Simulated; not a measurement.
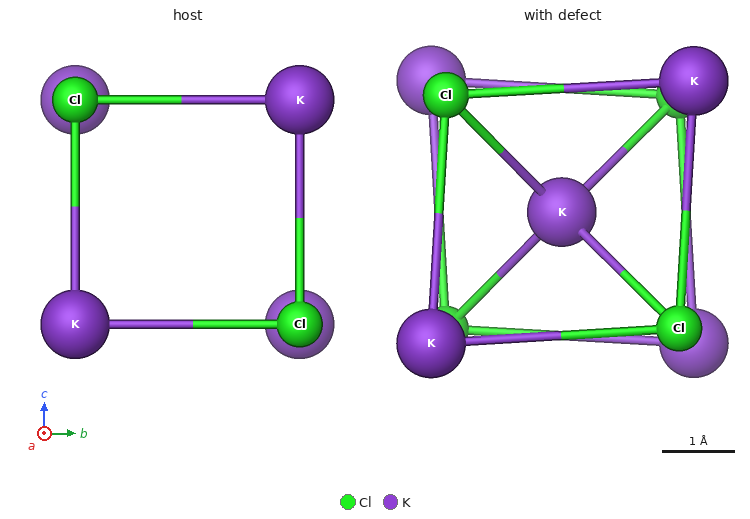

Left: perfect KCl. Right: the same region with one point defect, after relaxing the atoms in a supercell of 64 sites. A ball-and-stick model of the atoms within 4.6 Å of one point, in a slice 4.2 Å thick across the line of sight, seen along the a axis.

Method: DFT, PBEsol, PAW, plane waves. (plane-wave cutoff 420 eV; k-point mesh 1 × 1 × 1; mesh shifted by (0.25, 0.25, 0.25); collinear spin) Fermi-Dirac smearing of 0.01 eV. The axes drawn are those of the host's conventional cell.

Question: What kind of defect was made?

Answer: An extra potassium atom is put between the host's atoms (an interstitial).

The charge state of the cell is 0.

Question: What does the relaxation do around it?

Answer: The K atom starts at a place that has, in the undisturbed host, about 4 K at 2.70 to 2.71 Å, 4 Cl at 2.70 to 2.71 Å around it and ends with 4 Cl at 2.81 Å, 4 K at 3.16 to 3.17 Å. Of the host's atoms, a potassium atom moves furthest from its site, by 0.47 Å. The cell's net moment is 0.93 μB.

The PBEsol relaxation behind this (65 atoms in its input) took 4.6 s on one NVIDIA GB200 GPU, with 8 threads of Arm Neoverse V2. The machine was shared with other jobs. The program was a development build.
